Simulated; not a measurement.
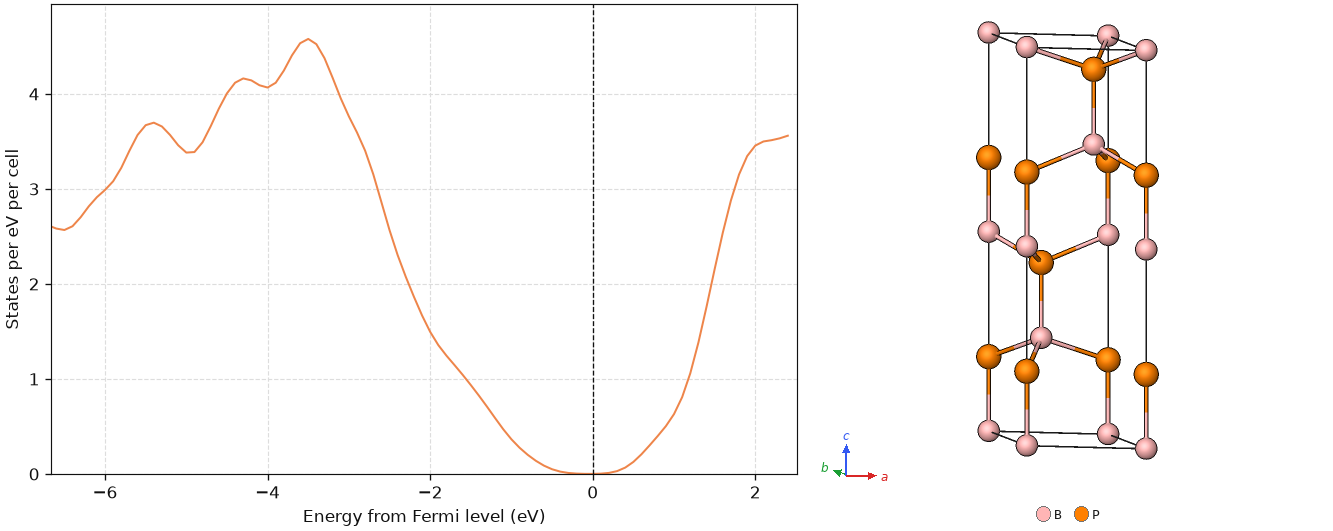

Density of states, beside the structure. Energies are counted from the Fermi level. The DOS curve is built from the levels of the k mesh with Gaussians 0.55 eV wide, which also blur the band edges; ripples of that width can come from the mesh.

Calculation on BP, space group P6_3mc, 8 atoms in the cell, relaxed with r2SCAN; a = 3.199 Å, c = 10.530 Å (hexagonal axes).

Level of theory: PBE, built-in PAW set, no spin polarisation, no spin-orbit coupling, 12×12×4 k mesh, 420 eV cutoff, Fermi-Dirac smearing of 0.02 eV.

Question: Is there a gap at the Fermi level, and how wide?

Answer: There is a gap; over the k points computed it is 1.34 eV (indirect; the smallest direct gap on the k mesh is 3.10 eV).

LDA, GGA and most meta-GGA functionals understate gaps. The usual form of BP is zincblende.

The PBE band structure behind this (8 atoms in its input) took 6.5 s on 2 threads of AMD EPYC 7R13 (Zen 3), with a peak memory of 0.4 GiB. The host was shared with other jobs. The program was a development build.
